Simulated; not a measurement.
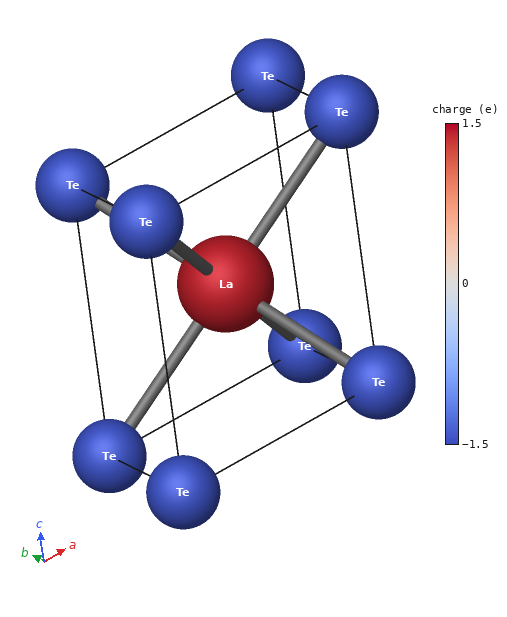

A ball-and-stick rendering, viewed slightly off an axis. Lines trace the edges of the simulation cell. The atoms of this LaTe cell are coloured by their Bader charge.

Run with DFT PBE, scalar-relativistic, plane waves, PAW and these settings: a kinetic-energy cutoff of 420 eV, a 10×10×10 k-point mesh, Gaussian smearing of 0.05 eV, no spin polarisation.

Which way does the charge move?

Most positive: La; most negative: Te. Charges: about La +1.4 e; Te -1.4 e.

The cell started as a structure type known for this compound. Earlier steps of the study may have refined or changed the cell and positions. It was the input of a calculation with the program.

A run of the PBE single point behind this (2 atoms in its input) took 20 s on 2 threads of Arm Neoverse N1, with a peak memory of 0.41 GiB. The host was shared with other jobs. The program was a development build.
